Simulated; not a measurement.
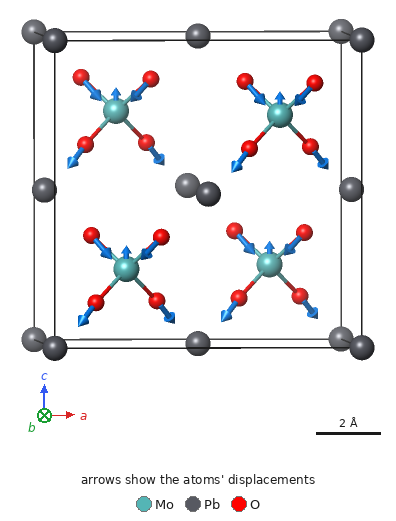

One vibrational mode of solid MoPbO₄ (a generated structure) at the zone centre. The blue arrows give the relative displacements of the atoms. The picture is a ball-and-stick view of the conventional cell (4 times the calculation's cell), seen from a free direction. Lengths and directions refer to the drawn axes. Only the shorter bonds are drawn.

Computed with DFT PBE, scalar-relativistic, plane waves, PAW. Settings: plane-wave cutoff 420 eV; k-point mesh 4 × 4 × 4; occupations fixed; no spin polarisation.

Frequencies are those without the non-analytic (LO–TO) term.

**Describe the mode and give its frequency.**

This is the T₂ mode (triply degenerate; one member of the set is drawn) at 761 cm⁻¹, optical level 5 of 6, counted from below, infrared- and Raman-active by symmetry. The Pb atoms hardly move; of the bonds it mainly stretches Mo–O, some lengthening while others shorten; the kinetic energy is shared as O 76 %, Mo 24 %. Its infrared intensity is 150 (D/Å)²/amu for the set.

The PBE phonon run behind this took 2.1 min on one thread of AMD EPYC 7R43 (Zen 3), with a peak memory of 1.1 GiB. The command was `dft run input.yaml --threads 1 --pin off --max-ram 2560MiB --backend cpu --events-out ev --progress --plain --runs-dir out`. The host was shared, and the program was a development build.
